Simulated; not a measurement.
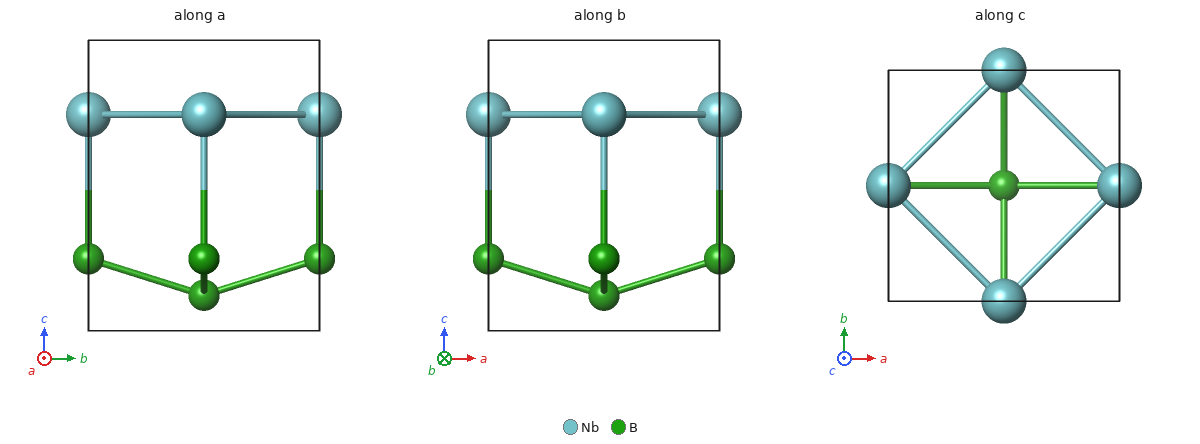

Ball-and-stick drawing of the structure, looking along the a axis, along the b axis and along the c axis. One conventional unit cell is framed, with atoms on its boundary repeated.

Lattice parameters: a = 3.686 Å, b = 3.686 Å, c = 4.636 Å, α = 90.00°, β = 90.00°, γ = 90.00°.

**Convert the drawing into a table of Wyckoff sites, with free fractional coordinates to two decimals.**

Space group P4mm (No. 99).
```tsv
atom	site	x	y	z
Nb	2c	0.50	0.00	0.74
B	2c	0.50	0.00	0.25
B	1b	0.50	0.50	0.12
```

Starting structure: a random cell made by a generator, so it need not be a real form of the compound. What is shown is the relaxed result from DFT PBE, scalar-relativistic, plane waves, PAW.

Cost: the PBE cell relaxation behind this (5 atoms in its input) needed 62 s (wall time) on one thread of Arm Neoverse V2, with a peak memory of 0.44 GiB. The host was shared, so the time is rough. The program was a development build.
